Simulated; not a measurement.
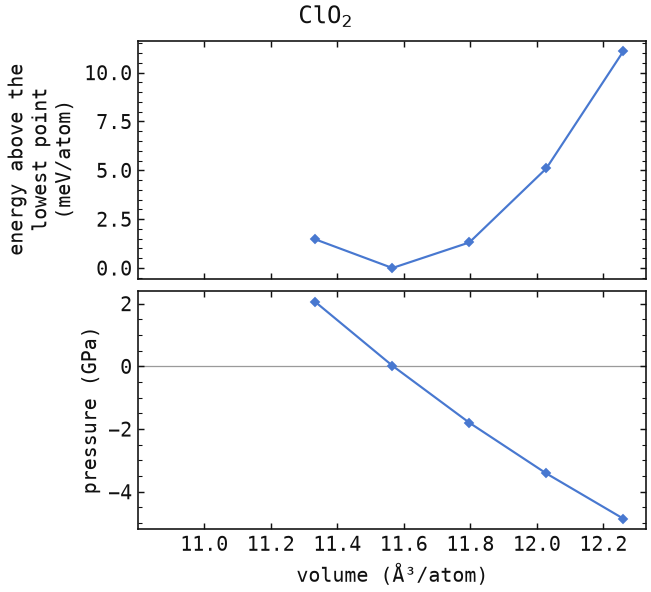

The plot gives the computed energy above the lowest point and pressure against volume for ClO₂, space group Fm-3m (No. 225) (one of a set of cubic test structures, which need not be the stable phase).

How it was computed, with a development build: equation of state of a cubic crystal from periodic Kohn-Sham density functional theory without spin, third-order Birch-Murnaghan fit to the free energies; pressure corrected for the finite basis. Level: PBE.

structure type fluorite; atoms in cell 3; space group number 225; lattice centring face-centred primitive; k mesh 36×36×36; occupation method Fermi–Dirac; occupation width 0.06123 eV; wave cutoff 420 eV; datasets soft-1 PAW; density tolerance 1e−07 eV; bands 14; density cutoff ratio 4; search for lower states default.

The points at volume 10.87 Å³/atom and 11.10 Å³/atom are left out of the plot. What values does the calculation give there?

```tsv
volume (Å³/atom)	energy above the lowest point (meV/atom)	pressure (GPa)
10.87	14.1	6.9
11.10	6.0	4.3
```

Limits of the calculation: cubic model structure, not the ambient form.
